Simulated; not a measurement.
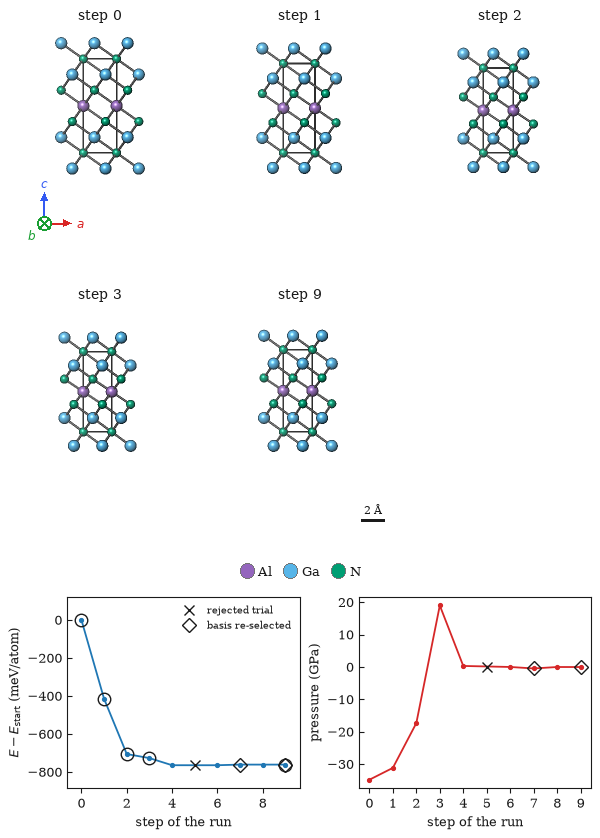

Frames of a relaxation of crystalline AlGa2N3 (a generated structure, set up in P-3m1) (coarse preliminary run), marked on the history of the run. The picture is a ball-and-stick view of the cell of the calculation, seen along the b axis.

Level of theory: DFT PBE, scalar-relativistic, plane waves, PAW. Settings: plane-wave cutoff 420 eV; k-point mesh 6 × 6 × 2; occupations gaussian; smearing width 0.1 eV; no spin polarisation; cell and atoms relaxed; force threshold 0.04 eV/Å; at most 70 steps.

Describe the path.

Answer. The largest moves relative to the cell, 0.067 Å, are those of N atoms. By element the largest moves are N 0.067 Å, Ga 0.024 Å. Al stays in place. The drawn cell changes as follows: a = b 3.403 → 2.972 Å (−12.7 %), c 8.335 → 7.285 Å (−12.6 %); the volume changes by −33.3 %. Among the contacts that change: Al–N 2.406 → 2.064 Å, Ga–N 2.406 → 2.116 Å. Bond angles that change, for instance: Al–N–Ga 180.0° → 177.5°, Al–N–Al 90.0° → 92.1°, N–Al–N 90.0° → 87.9°. The space group stays P-3m1 (No. 164). After 6 accepted moves (9 points after the start) the energy has fallen by 761 meV per atom. Largest force component: 0.64 eV/Å at the start, 0.0037 eV/Å at the end. Pressure: −34.82 GPa at the start and −0.01 GPa at the end. The line search rejected the trial step at point 5 of the run, counted from 0. At 2 points the geometry stayed and the basis and grid were re-selected for the new cell (energy shift of 3.4 meV per atom at most each time). Cost: 19 s on 1 thread of Intel(R) Xeon(R) Platinum 8488C (Sapphire Rapids), with other jobs on the host, peak memory 0.4 GiB. Energy changes below include the shifts from bases selected anew. From step 0 to 1: N atoms move most (0.03 Å), volume −13.9 %, energy −415 meV per atom. From step 1 to 2: N atoms move most (0.03 Å), volume −14.6 %, energy −290 meV per atom. From step 2 to 3: Ga atoms move most (0.04 Å), volume −15.5 %, energy −21.4 meV per atom. From step 3 to 9: Ga atoms move most (0.03 Å), volume +7.3 %, energy −34.2 meV per atom.

| step | E − E(0), meV/atom | largest force component, eV/Å | pressure, GPa | volume, Å³/atom | note |
| --- | --- | --- | --- | --- | --- |
| 0 | 0.00 | 0.6410 | -34.82 | 13.929 |  |
| 1 | -415.24 | 0.5177 | -31.16 | 11.990 |  |
| 2 | -705.38 | 0.2006 | -17.33 | 10.242 |  |
| 3 | -726.77 | 0.8710 | 19.01 | 8.654 |  |
| 4 | -764.22 | 0.0633 | 0.33 | 9.291 |  |
| 5 | -764.07 | 0.0524 | 0.08 | 9.301 | rejected |
| 6 | -764.29 | 0.0016 | 0.01 | 9.304 |  |
| 7 | -760.92 | 0.0023 | -0.45 | 9.304 | same geometry, new basis |
| 8 | -761.01 | 0.0037 | 0.00 | 9.285 |  |
| 9 | -760.95 | 0.0037 | -0.01 | 9.285 | same geometry, new basis |
